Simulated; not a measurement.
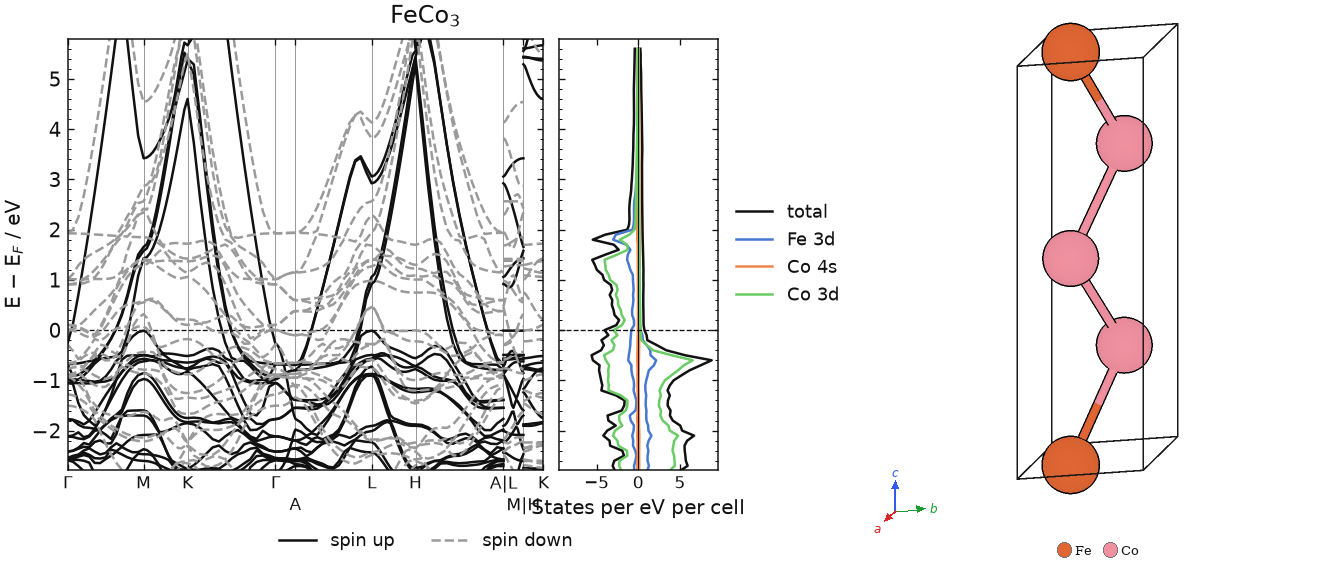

Band structure and density of states, beside the structure. Energies are counted from the Fermi level. The partial curves are projected on Löwdin-orthogonalised atomic shells. Spin-down states are drawn negative.

System: FeCo₃, space group P-6m2, 4 atoms in the cell.

Computed with an electronic-structure code: DFT PBE, scalar-relativistic, plane waves, PAW, spin-polarised, 24×24×6 k mesh, 420 eV cutoff, Gaussian smearing of 0.1 eV.

Question: Does this material conduct, going by its bands?

Answer: A metal: bands cross the Fermi level along this path.

Question: What is the density of states at the Fermi level?

Answer: The density of states at the Fermi level isn't well fixed here: it changes fast, and within 0.3 eV it runs from 2.9 to 6.4 per eV and cell.

Question: Is the cell magnetic? Give the net moment.

Answer: The two spin channels differ: the cell has a net moment of 7.2 μB, with spin up in the majority.

The structure is an invented one, so it need not be a known or stable phase.

Cost: the run behind this (4 atoms in its input, 2 SCF iterations) took 31 s on 4 threads of Intel Xeon 6975P-C (Granite Rapids), with a peak memory of 0.99 GiB. The host was shared, and the program was a development build.
